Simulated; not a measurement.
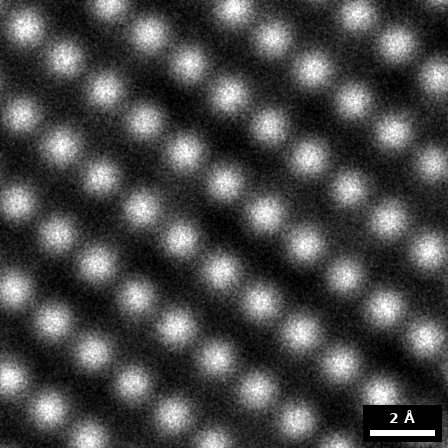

Z-contrast image of Ir (Im-3m, No. 229). Simulation: incoherent imaging, intensity Z^1.7 per atom, probe width 0.90 Å, thin sample. The probe carries 25 % of its weight in a tail 2.5 times as wide. Shot noise and the speckle of an amorphous layer were added. Structure used: the geometry given to an electronic-structure calculation, possibly off equilibrium; the starting structure was generated, so it need not be a known form of this composition.

```cif
data_structure
_symmetry_space_group_name_H-M 'P 1'
_symmetry_Int_Tables_number 1
_cell_length_a 3.1666
_cell_length_b 3.1666
_cell_length_c 3.1666
_cell_angle_alpha 90.000
_cell_angle_beta 90.000
_cell_angle_gamma 90.000
_cell_volume 31.75
loop_
_atom_site_label
_atom_site_type_symbol
_atom_site_fract_x
_atom_site_fract_y
_atom_site_fract_z
_atom_site_occupancy
Ir1 Ir 0.00000 0.00000 0.00000 1
Ir2 Ir 0.50000 0.50000 0.50000 1
```

### Along which zone axis is the crystal seen: [210], [110] or [211]? (Directions equivalent by symmetry count as one.)

[110]. The projected cells are 1.42 × 1.73 Å, 114° for [210]; 1.58 × 2.24 Å, 90° for [110]; 0.91 × 2.24 Å, 90° for [211], and the image repeats as the [110] one does.

Timing: the calculation behind this needed 2 s (wall time) on 2 threads of Arm Neoverse V1. The host was shared, so the time is rough. The program was a development build.
